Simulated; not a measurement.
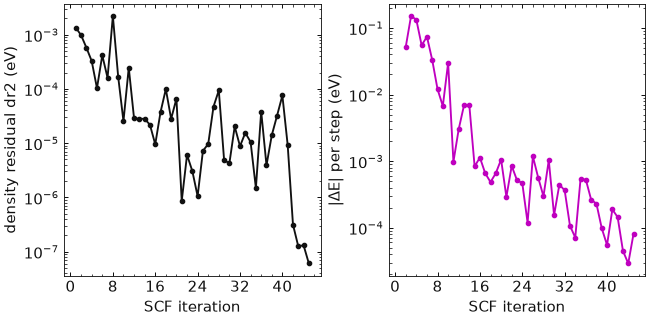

Plot: SCF iterations of a calculation: density residual dr2, step-to-step change of the Harris–Foulkes energy. The run: RbHoS2 (R-3m, 4 atoms in the cell), by the program, DFT LDA+U, spin-orbit coupling, plane waves, PAW; cutoff 420 eV, 6×6×6 k-mesh, Gaussian smearing of 0.05 eV, U = 6 eV on Ho f. The run starts from the density of an earlier run.

It was still iterating, at step 45, when the time limit ended it. The residual comes down slowly and unevenly, and has reached only 6 × 10⁻⁸ when the run stops. The residual starts near 10⁻³ and ends near 6 × 10⁻⁸ eV.

The LDA+U single point with spin-orbit coupling behind this was stopped at its time limit after 3.5 min of wall time on 4 threads of Arm Neoverse V2. Shared host; development build.
